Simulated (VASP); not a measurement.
System: Nb.

```
Nb
1.0
     2.88444    0.00000    0.00000
    -1.44222    2.49799    0.00000
     0.00000    0.00000   10.55826
Nb
4
Direct
  0.00000 0.00000 0.00000
  0.00000 0.00000 0.50000
  0.33333 0.66667 0.25000
  0.66667 0.33333 0.75000
```

Space group P6₃/mmc; a generated structure, not necessarily the stable one; a base cell at its own volume.

All numbers below come from VASP 6.6.1, Kohn-Sham DFT of a periodic cell, RPBE, VASP PAW PBE potentials, recommended.

Q: What will maps of the valence pseudo-density and electron localisation function show?

A: Nb–Nb (2.88 Å): ρ is about 0.29 e/Å³ halfway; the ELF is about 0.25 at the midpoint (no localised pair shows between them).

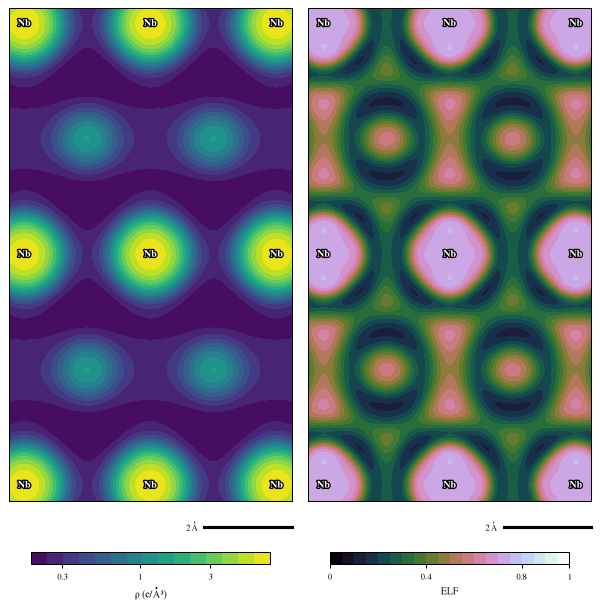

Computed valence pseudo-density and electron localisation function on the (100) plane of the conventional cell, in this order. Atoms just off the plane (Nb, 0.8 Å away) can leave unmarked features too.

Cost: the RPBE single point behind this (4 atoms in its input) needed 8.3 min on one MPI rank of AMD EPYC 9R45 (Zen 5). Launch command: `mpirun -np 1 vasp_std > vasp.out`. The host was shared, so the time is rough.
